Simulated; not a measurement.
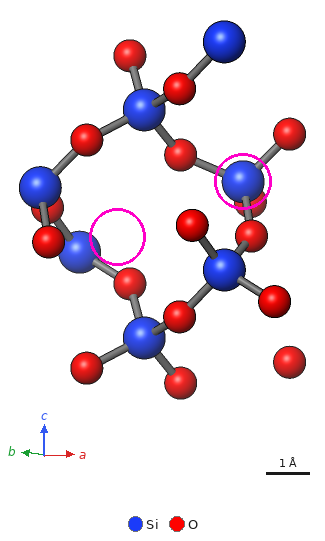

Perfect SiO2. The picture is a ball-and-stick view of the atoms within 4.6 Å of one point, in a slice 5.0 Å thick across the line of sight, seen from a free direction.

Theory: DFT, PBEsol, PAW, plane waves. Set-up: plane-wave cutoff 420 eV; k-point mesh 1 × 1 × 1; mesh shifted by (0.25, 0.25, 0.25); no spin polarisation. Fermi-Dirac smearing of 0.01 eV. A uniform background neutralises the charged cell. The axes drawn are those of the host's conventional cell.

A silicon atom is taken out (a vacancy) and an extra hydrogen atom is put between the host's atoms (an interstitial), the two sites 3.6 Å apart at the ringed places, in charge state −1. The supercell has 72 sites, and the atoms are relaxed at the host's cell.

### How do the neighbours respond?

Around the empty Si site the host had 4 O at 1.62 Å; after relaxation the nearest atoms are 1 O at 1.22 Å. The H atom starts at a place that has, in the undisturbed host, about 1 O at 1.73 Å around it and ends with 1 O at 0.99 Å. Of the host's atoms, an oxygen atom moves furthest from its site, by 1.34 Å. The H atom itself moves about 1.53 Å from where it was put, the exact value depending on how a shift of the host is counted.

The relaxed defect, seen from the same direction:

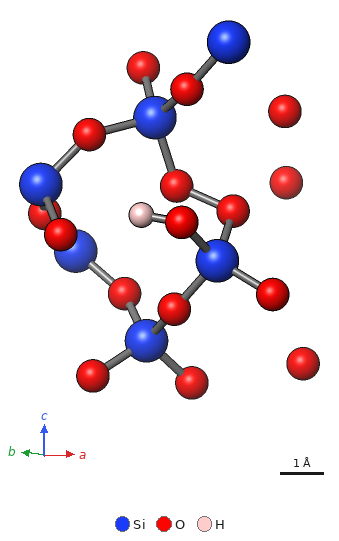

Limits of the set-up: the cell is charged, on a uniform background, and energies carry no finite-size correction.

The PBEsol relaxation behind this (72 atoms in its input) took 2.1 min on one NVIDIA GB300 GPU, with 8 threads of Arm Neoverse V2. The machine was shared, so the time is rough. The program was a development build.
